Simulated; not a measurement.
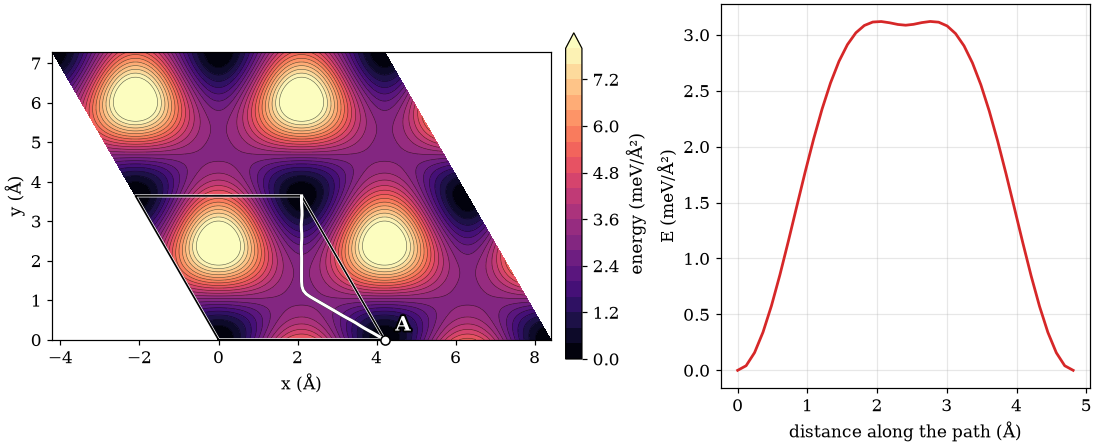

A bilayer of two InP sheets of the honeycomb type (4 atoms in the cell). 
- The upper layer of a bilayer is slid over the lower one; relaxed at each slide: nothing; the origin of the map has P4 above In1; the distance between the facing planes is held at 3.81 Å.
- Places are given modulo a cell vector. The map is drawn in real space over the plane of the slide.
- Grid: 9 × 9 points; 19 points were computed and 62 follow by symmetry.
- Energies: meV/Å², counted from the lowest grid point.
- At a held distance the lowest stacking need not be the one that binds best once the distance relaxes.
- Computed with DFT PBE+D3(BJ), scalar-relativistic, plane waves, PAW. Settings: cutoff 420 eV, k-mesh 9×9×1, gaussian smearing 0.05 eV, no spin polarisation.

Drawn: filled contours, a line along the lowest path, the outline of one cell of the 2 × 2 shown, one colour for all values above the top of the scale, the energy along the path at the right, the start A. Between grid points the surface is interpolated.

Describe the path and its barrier.

The easiest path leads from the well at (0/9, 0/9) of the cell vectors to its copy one period on. Its highest point lies about 3.1 meV/Å² above the bottom of the first well on the interpolated surface, at about (0.72, 0.44) of the cell vectors. This is the barrier on the constrained surface; relaxing the other coordinates would change it.

Timing: the run behind this (4 atoms in its input) needed 4.1 min of wall time on one thread of Intel Xeon Platinum 8488C (Sapphire Rapids). The command was `dft run input.yaml --threads 1 --pin off --max-ram 3072MiB --backend cpu --events-out ev --progress --plain --runs-dir out`. The host was shared, and the program was a development build.
